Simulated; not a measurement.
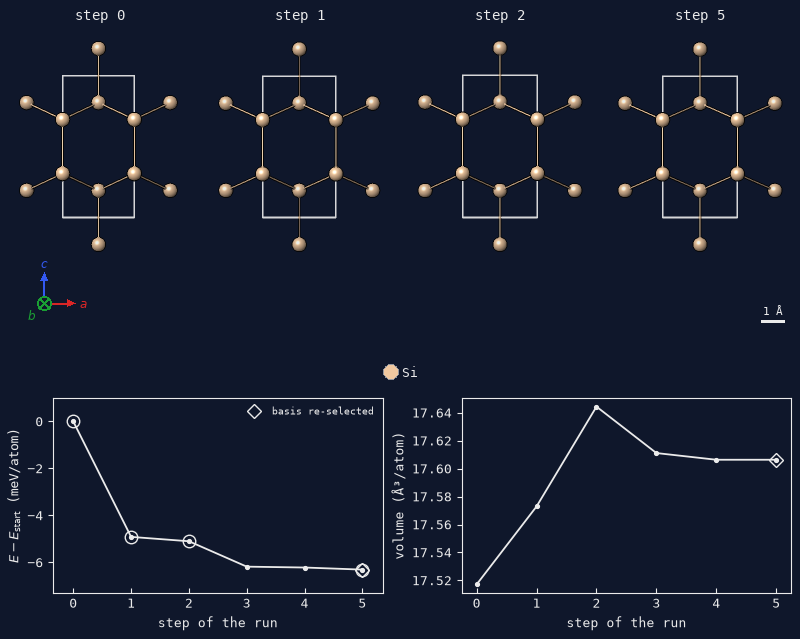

Frames of a relaxation of a crystal of Si (a generated structure, set up in Immm), marked on the history of the run. The picture is a ball-and-stick view of the conventional cell (2 times the calculation's cell), seen along the b axis. Lengths and directions refer to the drawn axes.

The calculation used DFT PBE, scalar-relativistic, plane waves, PAW. Set-up: plane-wave cutoff 420 eV; k-point mesh 24 × 24 × 24; occupations gaussian; smearing width 0.1 eV; no spin polarisation; cell and atoms relaxed; force threshold 0.01 eV/Å; at most 80 steps.

> What happens along the run?

After 4 accepted moves (5 points after the start) the energy has fallen by 6.3 meV per atom. The largest force component goes from 0.03 to 0.0013 eV/Å. The pressure goes from 0.10 to 0.01 GPa. At 1 point the geometry stayed and the basis and grid were re-selected for the new cell (energy shift of 0.1 meV per atom at most each time). The largest moves relative to the cell, 0.005 Å, are those of Si atoms. The volume changes by +0.5 %, with a 3.144 → 3.280 Å (+4.3 %), b 3.585 → 3.470 Å (−3.2 %), c 6.216 → 6.187 Å (−0.5 %). Among the angles between lasting bonds that change: Si–Si–Si 78.1° → 82.2°, Si–Si–Si 91.8° → 88.1°. The space group stays Immm (No. 71). Energy changes below include the shifts from bases selected anew. From step 0 to 1: volume +0.3 %, energy −4.9 meV per atom. From step 1 to 2: volume +0.4 %, energy −0.2 meV per atom. From step 2 to 5: volume −0.2 %, energy −1.2 meV per atom.

| step | E − E(0), meV/atom | largest force component, eV/Å | pressure, GPa | volume, Å³/atom | note |
| --- | --- | --- | --- | --- | --- |
| 0 | 0.00 | 0.0297 | 0.10 | 17.517 |  |
| 1 | -4.91 | 0.0091 | -0.01 | 17.573 |  |
| 2 | -5.10 | 0.1110 | 0.00 | 17.644 |  |
| 3 | -6.18 | 0.0193 | -0.03 | 17.611 |  |
| 4 | -6.22 | 0.0013 | 0.00 | 17.606 |  |
| 5 | -6.31 | 0.0013 | 0.01 | 17.606 | same geometry, new basis |

Cost: the PBE cell relaxation behind this (2 atoms in its input) took 9.1 min of wall time on one thread of AMD EPYC (Zen 3), with a peak memory of 1 GiB. Launch command: `dft run input.yaml --threads 1 --pin off --max-ram 2560MiB --backend cpu --events-out ev --progress --plain --runs-dir out`. The host was shared, so the time is rough. The program was a development build.
